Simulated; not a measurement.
# Calculations on SiTe$_{2}$

## 1. Relaxation

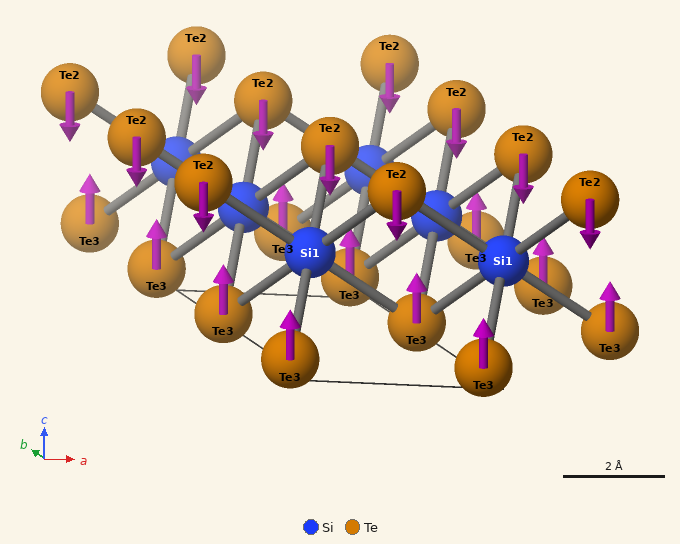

This is a relaxation of a slab of composition SiTe₂. The starting structure is drawn; purple arrows show the displacements, magnified 30 times.

Style: ball-and-stick. Shown: the 1 × 2 repeat of the cell, outlined in the plane, without the vacuum, slightly off an axis.

Case: biaxial strain +0.040, atoms relaxed.

All numbers below come from DFT PBE+D3(BJ), scalar-relativistic, plane waves, PAW.

Input
```yaml
crystal:
  lattice:
    - [3.900854113, 0.0, 0.0]
    - [-1.9504270565, 3.3782387583, 0.0]
    - [0.0, 0.0, 32.0]
  atoms:
    - { symbol: Si, position: [0.0, 0.0, 0.5] }
    - { symbol: Te, position: [0.3333333333, 0.6666666667, 0.5507774692] }
    - { symbol: Te, position: [0.6666666667, 0.3333333333, 0.4492225308] }
  periodic: [true, true, false]
basis:
  ecutwfc: 420
kpoints:
  mp_grid: { grid: [15, 15, 1] }
  band_path:
    path:
      - [0, 0, 0]
      - [0.5, 0, 0]
      - [0.333333333333, 0.333333333333, 0]
      - [0, 0, 0]
    npoints: 8
hamiltonian:
  xc: pbe
  dispersion: d3bj
scf:
  occupations: { method: gaussian, width: 0.1 }
output:
  forces: true
  stress: true
  eigenvalues: true
relax:
  adjacent_minimum: "off"
  f_tol: 0.01
  max_steps: 40
```

**Which element moves most?**

Tellurium: up to 0.034 Å, against 0.000 Å for silicon.

**What did the optimiser do to the structure, and how much energy did it gain?**

The largest moves relative to the layer's centre, 0.034 Å, are those of Te2 and Te3. Te3 goes along the normal (+c). Si stays in place. The lattice vectors keep their values. Some distances before and after: Si1–Te2 2.777 → 2.757 Å. After 2 accepted moves (3 points after the start) the energy has fallen by 10.2 meV per cell of the calculation. Largest force component: 0.3 eV/Å at the start, 0.00088 eV/Å at the end. The line search rejected the trial step at point 1 of the run, counted from 0. The run took roughly 60 core-seconds on a shared host.

## 2. Relaxation

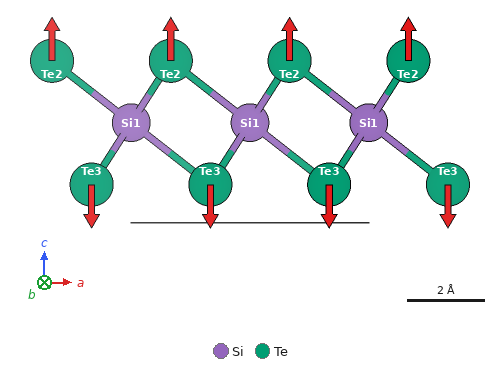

A relaxation of a slab of composition SiTe$_{2}$. The starting structure is drawn; red arrows show the displacements, magnified 30 times.

The picture is a ball-and-stick view of the 2 × 1 repeat of the cell, outlined in the plane, without the vacuum, seen along the b axis.

Case: biaxial strain -0.040, atoms relaxed.

Method: DFT PBE+D3(BJ), scalar-relativistic, plane waves, PAW.

Input file:
```yaml
crystal:
  lattice:
    - [3.600788412, 0.0, 0.0]
    - [-1.800394206, 3.1183742384, 0.0]
    - [0.0, 0.0, 32.0]
  atoms:
    - { symbol: Si, position: [0.0, 0.0, 0.5] }
    - { symbol: Te, position: [0.3333333333, 0.6666666667, 0.5507774692] }
    - { symbol: Te, position: [0.6666666667, 0.3333333333, 0.4492225308] }
  periodic: [true, true, false]
basis:
  ecutwfc: 420
kpoints:
  mp_grid: { grid: [15, 15, 1] }
  band_path:
    path:
      - [0, 0, 0]
      - [0.5, 0, 0]
      - [0.333333333333, 0.333333333333, 0]
      - [0, 0, 0]
    npoints: 8
hamiltonian:
  xc: pbe
  dispersion: d3bj
scf:
  occupations: { method: gaussian, width: 0.1 }
output:
  forces: true
  stress: true
  eigenvalues: true
relax:
  adjacent_minimum: "off"
  f_tol: 0.01
  max_steps: 40
```

> What did the optimiser do to the structure, and how much energy did it gain?

The largest moves relative to the layer's centre, 0.039 Å, are those of Te2 and Te3. Te2 goes along the normal (+c). Si stays in place. The lattice vectors keep their values. Near-neighbour distances that change, for instance: Si1–Te2 2.639 → 2.663 Å. After 2 accepted moves (4 points after the start) the energy has fallen by 15.6 meV per cell of the calculation. The largest force component goes from 0.42 to 0.0047 eV/Å. The line search rejected the trial step at point 1 of the run, counted from 0. 1 step only repeated the SCF at the same geometry. The run took of the order of 60 core-seconds on a shared host.

## 3. Series

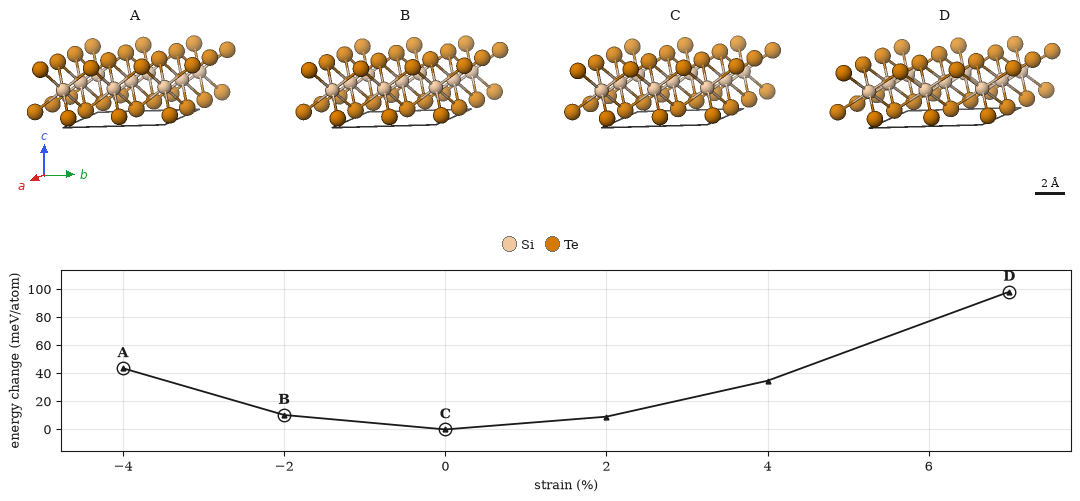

Members of a series of calculations on a slab of composition SiTe2, marked on the first curve. Style: ball-and-stick. Shown: the 2 × 2 repeat of the cell, outlined in the plane, without the vacuum, slightly off an axis.

Level of theory: DFT PBE+D3(BJ), scalar-relativistic, plane waves, PAW. Settings: plane-wave cutoff 420 eV; k-point mesh 15 × 15 × 1; occupations gaussian; smearing width 0.1 eV; no spin polarisation.

Which kind of strain is it, and how does the structure respond?

Answer. A sheet under strain in its plane, biaxially. A (strain −4.0 %): energy change 43.6 meV/atom. B (strain −2.0 %): energy change 10.3 meV/atom. C (strain 0.0 %): energy change 0.0 meV/atom. D (strain 7.0 %): energy change 98.2 meV/atom. The rest compares A with D. In the plane the drawn cell goes a 7.202 → 8.027 Å (+11.5 %), b 7.202 → 8.027 Å (+11.5 %). Near-neighbour distances before and after: Si–Te 2.663 → 2.795 Å.

Hardware for the timed runs behind this: one thread of Arm Neoverse V2 (where recorded). Some machines were shared, and the program was a development build.
